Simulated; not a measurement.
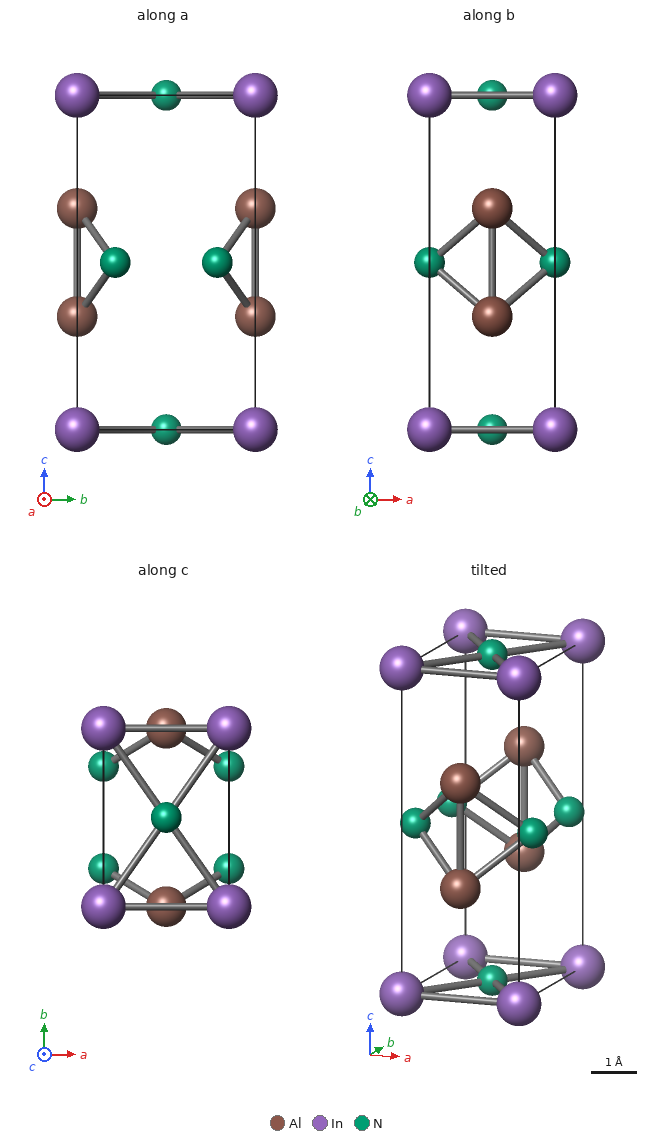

This ball-and-stick model is shown along the a axis, along the b axis, along the c axis and slightly off an axis. The frame is the conventional unit cell; atoms at its boundary are shown with their periodic copies.

Lattice parameters: a = 2.8098 Å, b = 3.9923 Å, c = 7.4847 Å, α = 90.000°, β = 90.000°, γ = 90.000°.

Question: From the views, write a CIF with its space group and independent sites, with free fractional coordinates to two decimals.

Answer:
```cif
data_structure
_symmetry_space_group_name_H-M 'P m m m'
_symmetry_Int_Tables_number 47
_cell_length_a 2.8098
_cell_length_b 3.9923
_cell_length_c 7.4847
_cell_angle_alpha 90.000
_cell_angle_beta 90.000
_cell_angle_gamma 90.000
_cell_volume 83.96
loop_
_atom_site_label
_atom_site_type_symbol
_atom_site_symmetry_multiplicity
_atom_site_Wyckoff_symbol
_atom_site_fract_x
_atom_site_fract_y
_atom_site_fract_z
_atom_site_occupancy
Al1 Al 2 s 0.50 0.00 0.34 1
In1 In 1 a 0.00 0.00 0.00 1
N1 N 2 n 0.00 0.21 0.50 1
N2 N 1 f 0.50 0.50 0.00 1
```

The cell started as a random cell made by a generator, so it need not be a real form of the compound. The final geometry of a relaxation with DFT PBE, scalar-relativistic, plane waves, PAW is shown.

Cost: the PBE cell relaxation behind this (6 atoms in its input) took 3.2 min of wall time on one thread of AMD EPYC (Zen 3), with a peak memory of 0.6 GiB. The command was `dft run input.yaml --threads 1 --pin off --max-ram 2560MiB --backend cpu --events-out ev --progress --plain --runs-dir out`. The host was shared, so the time is rough. The program was a development build.
